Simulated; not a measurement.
One cell, run at 4 values of the k-point mesh.
The run: GaSb (Fm-3m, 2 atoms in the cell), by DFT, PBE, all-electron LAPW, scalar-relativistic; cutoff 239.23 eV, Fermi–Dirac smearing of 0.05 eV.
ΔE is the free energy less its value at the densest setting, 14×14×14.
Dashed lines or grey bands mark the tolerance: 1 meV/atom and 0.1 GPa.
On logarithmic panels, open markers lie below the reference value and filled ones above.
Values: 3×3×3, 5×5×5, 8×8×8 and 14×14×14.

Question: How do the results converge (to 1 meV/atom and 0.1 GPa)?

Answer: The free energy at the last setting but one, 8×8×8, is still more than 1 meV/atom from the densest setting's value, so the scan doesn't show it converged. It is off by 240 meV/atom at 3×3×3, 7.2 meV/atom at 5×5×5 and 11 meV/atom at 8×8×8. The pressure at the last setting but one, 8×8×8, is still more than 0.1 GPa from the densest setting's value, so the scan doesn't show it converged. It is off by 3.6 GPa at 3×3×3, 0.29 GPa at 5×5×5 and 0.15 GPa at 8×8×8 (always above it).

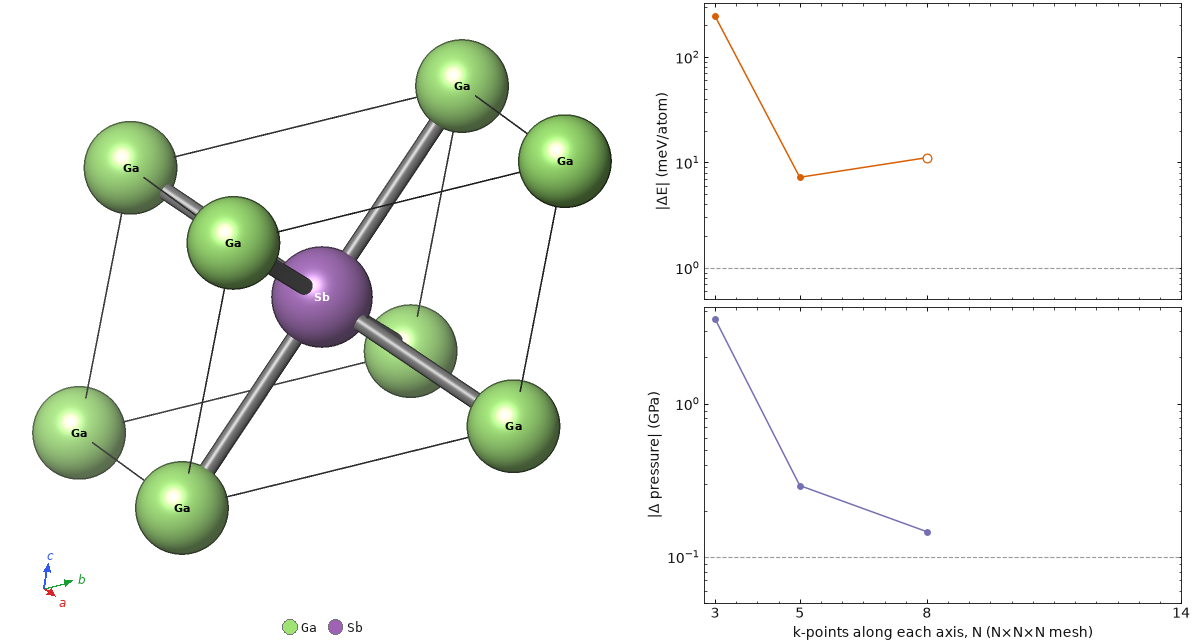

Beside the plot: the structure.

Time and hardware: 4 timed runs behind this (inputs of 2 atoms) took 2.6 to 35 s of wall time each, on one thread (processor not recorded). The program was a development build.
